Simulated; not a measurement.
# Single-point calculation of CoO

- system: CoO (Pm-3m, 4 atoms in the cell)
- method: DFT PBEsol, scalar-relativistic, plane waves, PAW, spin-polarised

The structure was built on a prototype by a generator; it need not be a known phase. It belongs to a series of runs on one base structure; here: antiferromagnetic, doubled cell, propagation vector (1/2, 1/2, 1/2). Figures and captions count atoms from 1; the log counts them from 0 in places.

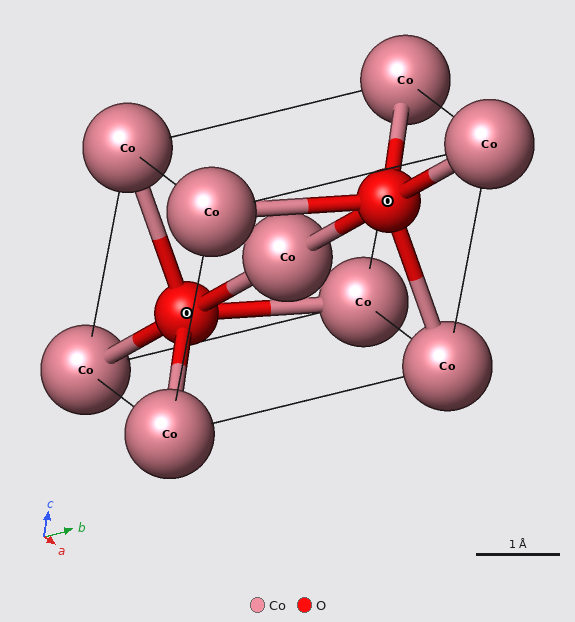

*The input geometry (ball-and-stick view of the reduced cell, seen slightly off an axis). An atom can appear more than once, as a periodic image.*

Near neighbours in the periodic cell (some may lie outside the picture): Co has 8 O at 2.23 Å; O has 8 Co at 2.23 Å.

## Input
```yaml
crystal:
  lattice:
    - [2.5724608895, 0.0, 2.5724608895]
    - [0.0, 2.5724608895, 2.5724608895]
    - [0.0, 0.0, 5.144921779]
  atoms:
    - { symbol: Co, position: [0.0, 0.0, 0.0], spin: 3.0 }
    - { symbol: O, position: [0.5, 0.5, 0.75] }
    - { symbol: Co, position: [0.0, 0.0, 0.5], spin: -3.0 }
    - { symbol: O, position: [0.5, 0.5, 0.25] }
basis:
  ecutwfc: 420
kpoints:
  mp_grid: { grid: [16, 16, 8] }
hamiltonian:
  xc: pbesol
scf:
  occupations: { method: gaussian, width: 0.1 }
  lower_state_search: "off"
output:
  forces: true
  stress: true
  eigenvalues: true
  populations: true
  write_density: true
  write_potential: true
  elf: true
  volumetric_format: npy
magnetization:
  spin_polarized: true
```

Run on 1 thread of Arm Neoverse V1, 24 GiB of memory available, shared host.

Command:
```bash
dft run input.yaml --threads 1 --pin off --max-ram 2560MiB --backend cpu --events-out ev --progress --plain --runs-dir out
```

## Output
```
Engine: dft, aarch64-unknown-linux-gnu
Pseudopotentials: kind: paw
Pseudopotential: Co, paw, valence charge 17, recommended cutoff 420 eV (normal), Co.paw
Pseudopotential: O, paw, valence charge 6, recommended cutoff 420 eV (normal), O.paw
Functional definition: PBEsol
  exchange = pbesol_x
  correlation = pbesol_c
Crystal: 4 atoms, lattice volume = 34.047 Å³
Basis set: ecut = 420 eV, 645 PW (Γ), exchange–correlation on 50×50×72 points (8 copies of the dense FFT grid, shifted against one another)
Bands: 32, of which v1, the nominal top of the filled ones, is band 23 counted from 1 (22 counted from 0)
Symmetry: 48 space group operations
Space group: Fm-3m (ITA 225), of the structure as read, at distance tolerance 3.2e-5 Å
Magnetic group: BNS 225.121 (UNI 1623), of the structure as read, at distance tolerance 3.2e-5 Å
k-points: 85 of 2048
Non-local potential: Co, projectors of the file, l = 0: 3, l = 1: 2, l = 2: 3, l = 3: 1
Non-local potential: O, projectors of the file, l = 0: 2, l = 1: 2, l = 2: 1
PAW form: soft (Blöchl's): semilocal exchange-correlation on the pseudo side does not see the compensation charge
PAW frozen core: Co, regenerated for the run's functional, and the local potential with it (the file was generated under x = pbe(κ = 0.804, μ = 0.2195149727645171), c = pbe(β = 0.06672455060314922))
PAW frozen core: O, regenerated for the run's functional, and the local potential with it (the file was generated under x = pbe(κ = 0.804, μ = 0.2195149727645171), c = pbe(β = 0.06672455060314922))
PAW one-centre angular grid: Co, 590 points (default); XC on 64 Gauss nodes
PAW one-centre angular grid: O, 110 points (default); XC on 64 Gauss nodes
Initial density: superposition of atomic densities (chi_scale 0.1, normalization cell, long waves kept (reshape's long-wave potential 0.00 eV rms))
Starting moments: Σ|m| = 6 μB on 2 of 4 sites
Starting magnetic order: antiferromagnet; a translation exchanges its spin sublattices: spin-degenerate at every k-point
Initial wavefunctions: pseudopotential atomic-orbital guess
Functional: x = pbesol(κ = 0.804, μ = 0.12345679012345678), c = pbesol(β = 0.046)
SCF iter   1: F=—  HF=-11311.282501 eV  |F-HF|=—  |Δ(HF+E_count)|=         —  Δρ=3.78e-1 (↑3.78e-1 ↓3.78e-1)  dr2=1.04e2  dr2_m=1.71e1  M=0.000 μB ∫|m|=1.542 μB  β_m=0.30  ethr=3.10e-3  ⟨swp⟩=5.0  Hψ=9651  notcnv=0  defer=65
preconditioner: auto → Kerker (q_TF=auto, 2.869 Å⁻¹)  [metal: Δε(μ)=0.008 eV  Ē_g=13.030 eV  σ=0.100 eV  W_gap=0.04  n_scr=14 (ndim 8)  ℏωp=34.9 eV  f_vac=0.000  D(μ)=2.83/eV (n_scr^D=26)]
spin=Collinear: Kerker preconditioning applied to the charge; magnetization (m = ρ↑ − ρ↓) channel mixes plain (no charge-response kernel on spin).
SCF iter   2: F=—  HF=-11304.652309 eV  |F-HF|=—  |Δ(HF+E_count)|=    6.63e0  Δρ=1.25e-1 (↑1.25e-1 ↓1.25e-1)  dr2=9.56e0  dr2_m=4.14e-1  M=0.000 μB ∫|m|=5.166 μB  β_m=0.30  ethr=3.10e-3  ⟨swp⟩=3.2  Hψ=6962  notcnv=0  defer=189
SCF iter   3: F=—  HF=-11303.140097 eV  |F-HF|=—  |Δ(HF+E_count)|=    1.51e0  Δρ=6.27e-2 (↑6.27e-2 ↓6.27e-2)  dr2=1.12e0  dr2_m=4.69e-1  M=0.000 μB ∫|m|=4.929 μB  β_m=0.30  ethr=3.10e-3  ⟨swp⟩=3.6  Hψ=5940  notcnv=0  defer=180
Mixer restart at iter 3: flushing history
spin-set hold released at iteration 3 (the charge has settled, or the pull on large starting moments outlasts its swing): the magnetisation degrees of freedom join the quasi-Newton model from the next iteration; the mixer history was flushed
SCF iter   4: F=—  HF=-11303.181598 eV  |F-HF|=—  |Δ(HF+E_count)|=   4.15e-2  Δρ=4.16e-2 (↑4.16e-2 ↓4.16e-2)  dr2=1.35e-1  dr2_m=3.80e-1  M=0.000 μB ∫|m|=4.748 μB  β_m=0.46  ethr=2.43e-3  ⟨swp⟩=2.1  Hψ=4443  notcnv=0  defer=192
SCF iter   5: F=—  HF=-11303.373839 eV  |F-HF|=—  |Δ(HF+E_count)|=   1.92e-1  Δρ=2.23e-2 (↑2.23e-2 ↓2.23e-2)  dr2=1.28e-1  dr2_m=5.58e-2  M=0.000 μB ∫|m|=4.816 μB  β_m=0.60  ethr=2.93e-4  ⟨swp⟩=2.0  Hψ=3756  notcnv=0  defer=192
SCF iter   6: F=—  HF=-11303.453428 eV  |F-HF|=—  |Δ(HF+E_count)|=   7.96e-2  Δρ=7.17e-3 (↑7.17e-3 ↓7.17e-3)  dr2=3.51e-2  dr2_m=3.45e-3  M=0.000 μB ∫|m|=4.814 μB  β_m=0.80  ethr=2.78e-4  ⟨swp⟩=2.0  Hψ=5115  notcnv=0  defer=197
SCF iter   7: F=—  HF=-11303.449603 eV  |F-HF|=—  |Δ(HF+E_count)|=   3.82e-3  Δρ=9.26e-4 (↑9.26e-4 ↓9.26e-4)  dr2=2.83e-4  dr2_m=2.81e-5  M=0.000 μB ∫|m|=4.791 μB  β_m=0.73  ethr=7.64e-5  ⟨swp⟩=2.0  Hψ=3402  notcnv=0  defer=197
SCF iter   8: F=—  HF=-11303.449671 eV  |F-HF|=—  |Δ(HF+E_count)|=   6.81e-5  Δρ=5.71e-4 (↑5.71e-4 ↓5.71e-4)  dr2=1.53e-4  dr2_m=1.10e-5  M=0.000 μB ∫|m|=4.790 μB  β_m=0.87  ethr=6.15e-7  ⟨swp⟩=2.0  Hψ=3715  notcnv=0  defer=197
SCF iter   9: F=—  HF=-11303.449709 eV  |F-HF|=—  |Δ(HF+E_count)|=   3.79e-5  Δρ=1.79e-4 (↑1.79e-4 ↓1.79e-4)  dr2=1.57e-5  dr2_m=1.72e-6  M=0.000 μB ∫|m|=4.792 μB  β_m=0.85  ethr=3.33e-7  ⟨swp⟩=2.3  Hψ=4511  notcnv=0  defer=197
SCF iter  10: F=—  HF=-11303.449716 eV  |F-HF|=—  |Δ(HF+E_count)|=   6.65e-6  Δρ=4.52e-5 (↑4.52e-5 ↓4.52e-5)  dr2=7.35e-7  dr2_m=2.03e-7  M=0.000 μB ∫|m|=4.793 μB  β_m=0.93  ethr=3.41e-8  ⟨swp⟩=2.7  Hψ=4629  notcnv=0  defer=197
SCF iter  11: F=-11303.449716 eV  HF=-11303.449716 eV  |F-HF|=1.32e-8  |Δ(HF+E_count)|=   2.84e-7  Δρ=4.46e-6 (↑4.46e-6 ↓4.46e-6)  dr2=1.64e-8  dr2_m=2.84e-10  M=0.000 μB ∫|m|=4.793 μB  ethr=2.17e-10  ⟨swp⟩=12.8  Hψ=18032  notcnv=0
SCF 1 converged in 11 iterations: F = -11303.449716 eV  dr2 = 1.64e-8
  greatest PAW one-centre occupation: 1.004 electrons in one spin orbital (limit 2), on the Co atom at site 2 (counted from 0), in its partial waves of l = 1
```

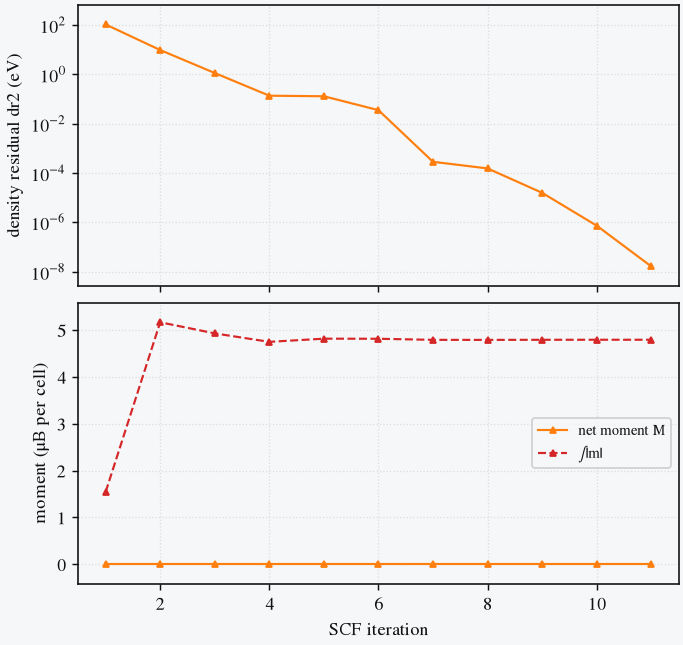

*Convergence of the self-consistent field: density residual dr2 and magnetic moment against the SCF iteration.*

The residual falls at every step. The net moment stays at 0.0 μB per cell.

```
SCF converged after 11 iterations
Magnetization: 0.0000 μB (23.0000 up, 23.0000 down)
Absolute magnetization: 4.7929 μB (∫|ρ↑−ρ↓|, with the PAW one-centre terms)
Spin contamination: 2.5191 ħ² per cell (⟨S²⟩ above its minimum at these occupations)
Per-site moments (μB) at R_I (Å): [(2.273559645472289, 0.9189742982264265), (1.0115521071769848e-17, 0.9189742982264265), (-2.273559645472289, 0.9189742982264265), (-1.0115521071769878e-17, 0.9189742982264267)]
Free energy (F): -11303.449716 eV
Harris-Foulkes:  -11303.449716 eV  (|F-HF|=1.32e-8)
Internal energy: -11303.446791 eV  (E = F + TS)
E sigma→0 (E₀):  -11303.448254 eV
Entropy (-TS):   -0.002925 eV (-0.731 meV/atom)
Fermi energy:    16.227818 eV
--- Per-component energies (eV) ---
  E_band       = -508.832551
  E_kinetic    = 1239.289196
  E_local      = -6394.134441  (includes V_loc(G=0)·N_el)
  E_nonlocal   = 1031.674072
  E_hartree    = 2628.757754
  E_xc         = -454.748128
  E_vxc        = -587.528074  (∫ρ·V_xc dr)
  E_paw        = -3277.313987  (= ΣΔE_a)
  E_vpaw       = -1055.643407  (= ΣTr[D̂ρ^β])
  E_aug_tail   = 0.004881  (compensation charges beyond the density's cutoff)
  E_ewald      = -6077.423553
  E_core_change = 0.447414  (= ΣΔE_core)
  E_smearing   = -0.002925  (= −TS)
  E_closure    = 0.000000  (closes the sum)
  Σ components = -11303.449716   (vs F -11303.449716, Δ=0.00e0)
--- Forces (eV/Å), atoms counted from 1 ---
  atom   1  Co     0.00000000     0.00000000     0.00000000
  atom   2  O      0.00000000    -0.00000000    -0.00000000
  atom   3  Co    -0.00000000    -0.00000000    -0.00000000
  atom   4  O     -0.00000000     0.00000000    -0.00000000
  max |Σ_I F_I| component: 7.36e-30 eV/Å
--- Stress (GPa, compression-positive) ---
       -1.590921       0.000000      -0.000000
       -0.000000      -1.590921       0.000000
        0.000000       0.000000      -1.590921
  P = ⅓ Tr σ = -1.5909 GPa (-15.909 kbar)
--- Band table (eV; the first three rows and the last of 170) ---
  k-point 0 ↑: bands = ["-80.3355", "-77.5759", "-43.7650", "-43.7650", "-43.7650", "-41.0640", "-41.0640", "-41.0640", "-4.5745", "-1.2843", "8.7374", "8.7374", "8.7374", "12.5016", "12.5016", "13.2492", "13.2492", "13.2492", "14.6197", "14.6197", "14.6197", "16.1462", "16.1462", "17.2812", "17.7780", "17.7780", "17.7780", "22.9460", "22.9460", "22.9460", "31.9230", "31.9230"]
  k-point 1 ↑: bands = ["-80.3354", "-77.5759", "-43.7655", "-43.7650", "-43.7650", "-41.0650", "-41.0643", "-41.0643", "-4.4399", "-1.4330", "8.8570", "8.8570", "9.0328", "12.1712", "12.1712", "12.4460", "13.4375", "13.4375", "14.6577", "14.6757", "14.6757", "15.9650", "15.9650", "17.3182", "17.6702", "17.6702", "18.1476", "22.9657", "23.5275", "23.5275", "31.6435", "31.6435"]
  k-point 2 ↑: bands = ["-80.3353", "-77.5759", "-43.7665", "-43.7649", "-43.7649", "-41.0670", "-41.0650", "-41.0650", "-4.0651", "-1.8193", "9.1964", "9.1964", "9.7226", "11.3312", "11.6156", "11.6156", "13.5217", "13.5217", "14.1628", "14.8718", "14.8718", "15.5666", "15.5666", "16.6857", "17.4986", "17.4986", "19.8447", "22.9084", "24.9729", "24.9729", "31.0338", "31.0338"]
  k-point 84 ↓: bands = ["-80.3352", "-77.5760", "-43.7685", "-43.7685", "-43.7657", "-41.0671", "-41.0666", "-41.0666", "-2.7792", "-2.7792", "8.0528", "8.0693", "10.7281", "10.7281", "11.9674", "13.1314", "13.1576", "13.3030", "13.7577", "13.7577", "15.3573", "15.8809", "15.9541", "16.4449", "16.4449", "17.1447", "23.4537", "23.8046", "25.2064", "25.2064", "29.9623", "30.2219"]
--- Löwdin populations: 4 sites ---
  site symbol       q [e]    m [muB]
     0     Co     16.0135     2.2796
     1      O      6.8518    -0.0000
     2     Co     16.0135    -2.2796
     3      O      6.8518    -0.0000
  spilling = 0.005856 (of n_electrons = 46.000000)
```

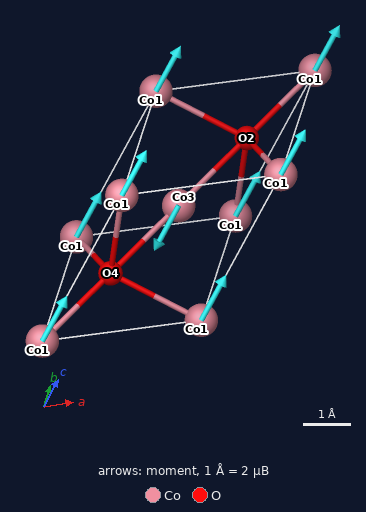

*Magnetic moments of the sites as teal arrows (ball-and-stick view of the reduced cell, seen at an oblique angle; atoms are numbered from 1 in the order of the input); small moments hardly show. The run is collinear, so the axis drawn is arbitrary.*

Site moments: Co1 (2.27 μB); Co3 (−2.27 μB). They are counted near the atoms and needn't add up to the moment of the cell.

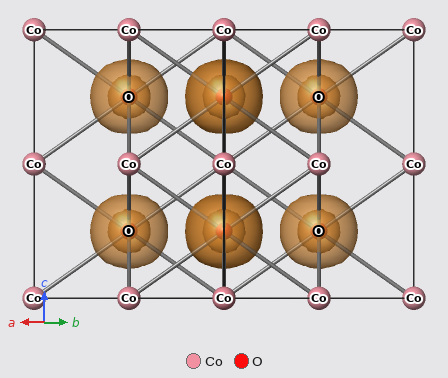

*Isosurface of the ELF at 0.75 (orange), seen along [110]. Core shells and regions of very low density are left out. Sticks mark near contacts. The outline is the cell set on symmetry axes of the magnetic structure.*

Values along some short contacts: Co–O (2.23 Å): the ELF is about 0.15 at the midpoint. The plotted fields are those of the smooth pseudo-waves, so they aren't physical inside the PAW spheres.

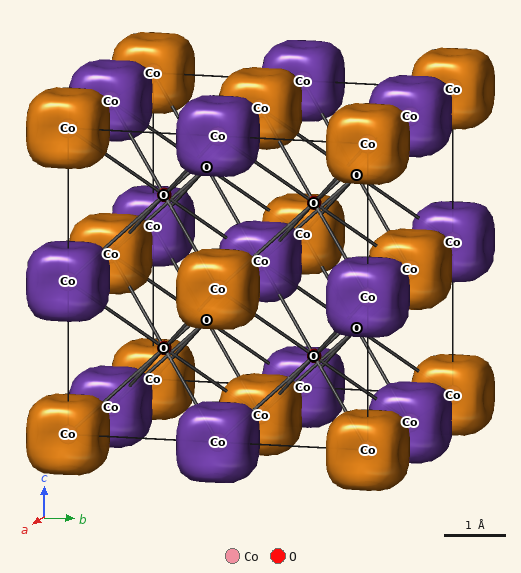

*Isosurfaces of the magnetisation density (up minus down) at +0.3 (orange) and −0.3 e/Å³ (purple), seen slightly off an axis. Sticks mark near contacts. The outline is the cell set on symmetry axes of the magnetic structure.*

The cell of the calculation (4 atoms) carries 0.0 μB net.

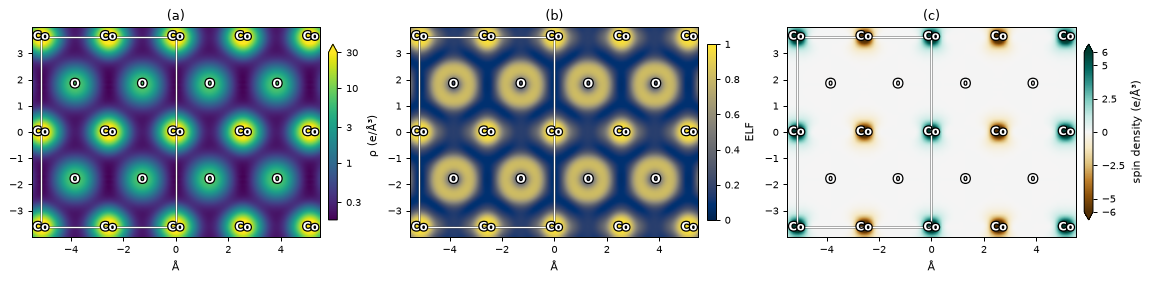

*(a) valence charge density (pseudo); (b) electron localisation function; (c) magnetisation density (up minus down) on the (011) plane of the conventional cell of the magnetic structure.*

The section cuts through Co and O sites. Co–O (2.23 Å): ρ is about 0.36 e/Å³ halfway; the ELF is about 0.15 at the midpoint. Away from the nuclei the density in this plane falls to 0.17 e/Å³ at its lowest. The strong features right at Co lie inside the PAW spheres (semicore, d or f shells) and say nothing about bonding. The cell of the calculation (4 atoms) carries 0.0 μB net.

## Key numbers

| quantity | value |
| --- | --- |
| outcome | converged |
| space group (tolerance 0.01 Å) | Pm-3m (221) |
| electrons treated | 46 |
| free energy | −11303.4497 eV |
| Fermi energy | 16.228 eV |
| gap on the k-point mesh | 0.15 eV |
| net moment of the cell | 0.00 μB |
| integrated absolute moment | 4.79 μB |
| pressure | −1.59 GPa |
| largest force (length of the vector) | under 0.001 eV/Å |
| wall time | 9.5 s |
| peak memory | 0.4 GiB |

Semilocal DFT without U tends to delocalise the d electrons of such compounds and to underestimate the gap.
